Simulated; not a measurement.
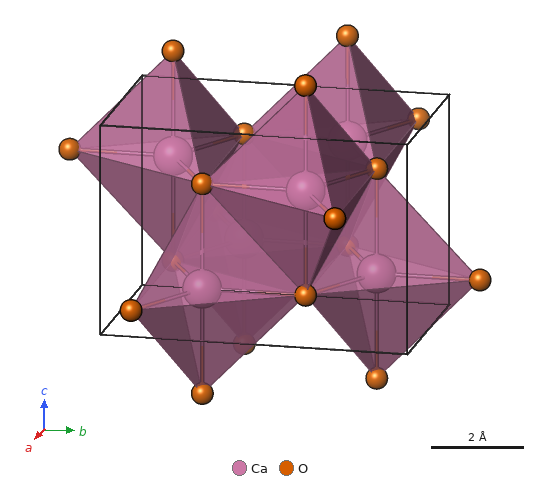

This polyhedral model is shown slightly off an axis. The lines enclose the conventional unit cell; boundary atoms appear with their images. A few atoms beyond the faces are included.

CaO, space group Cmcm (No. 63), a = 4.080 Å, b = 6.895 Å, c = 4.770 Å, α = 90.00°, β = 90.00°, γ = 90.00°. The cell started as a structure type filled with these elements by a generator (whether the compound takes this form wasn't checked). The cell was then strained or its atoms displaced on purpose. The program was used for an electronic-structure calculation on it.

This one geometry was computed with an electronic-structure code (DFT, plane waves, PAW) at three levels of theory: PBE, HSE06 and r2SCAN. It was relaxed with r2SCAN and then strained.

Q: Which level gives the highest pressure at this volume, and what does that say about its equilibrium volume?

A: Highest: PBE (-0.3 GPa), which points to the largest equilibrium volume. Lowest, with the smallest volume: HSE06 (-1.9 GPa) and r2SCAN (-2.1 GPa). Levels within 0.5 GPa of each other can't be told apart.

Q: How does the band gap change with the level of theory?

A: PBE: a gap of 3.08 eV, direct; r2SCAN: a gap of 3.51 eV, direct; HSE06: a gap of 4.45 eV, direct.

Q: Collect the results in a table.

A:
| level | cutoff (eV) | k-mesh of the run's cell | gap (eV) | pressure (GPa) |
| --- | --- | --- | --- | --- |
| PBE | 420 | 12×12×6 | 3.08 | -0.3 |
| HSE06 | 420 | 6×6×4 | 4.45 | -1.9 |
| r2SCAN | 500 | 12×12×6 | 3.51 | -2.1 |

Gaps are taken on the k-mesh, the band path or extra points of each run.

Wall time of the runs with 4 atoms in the input: PBE single point, 8.1 s; r2SCAN single point, 18 s; HSE06 single point, 2 min. They ran on 4 threads (processor not recorded). Launch command: `dft run input.yaml --threads 4 --pin off --max-ram 3686MiB --backend cpu --events-out ev --progress --plain --runs-dir out`. Each time covers all that its run computed. The program was a development build.
